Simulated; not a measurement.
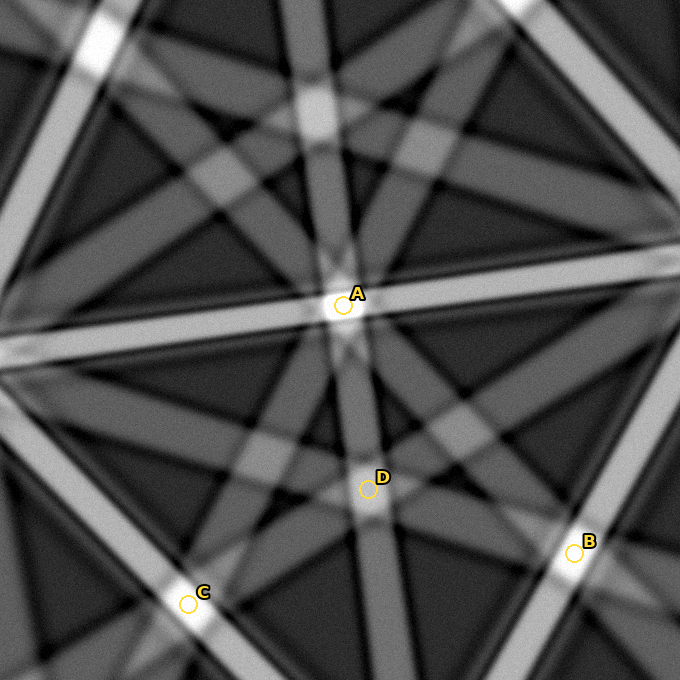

Simulated Kikuchi (electron backscatter) pattern at 20 kV: kinematic bands of width 2θ(Bragg) in gnomonic projection, seen from the camera side; the frame spans ±31° from its centre. Crystal: Fe3Co, space group Fm-3m (No. 225), a = 5.70 Å. Structure: the geometry relaxed with the program, DFT PBE, scalar-relativistic, plane waves, PAW; the starting structure was generated, so it need not be a known form of this composition.

```
atom  site  symmetry       x       y       z
  Fe    8c      -43m  0.2500  0.7500  0.7500
  Fe    4b      m-3m  0.5000  0.0000  0.0000
  Co    4a      m-3m  0.0000  0.0000  0.0000
```

Pole A is [110] and pole B is [31-1].

Q: Index the poles C and D.

A: C is [311], 31.5° from A and 35.1° from B. D is [210], 18.4° from A and 19.3° from B.

Q: Which band joins A and D, and how wide is it?

A: It comes from the planes common to both zones. The strongest order is 0 0 4 with d = 1.424 Å, so the band is 2θ = 3.5° wide (λ = 0.0859 Å).

Cost: the PBE cell relaxation behind this (4 atoms in its input) took 37 s (wall time) on one thread of Arm Neoverse V2, with a peak memory of 0.5 GiB. The host was shared, and the program was a development build.
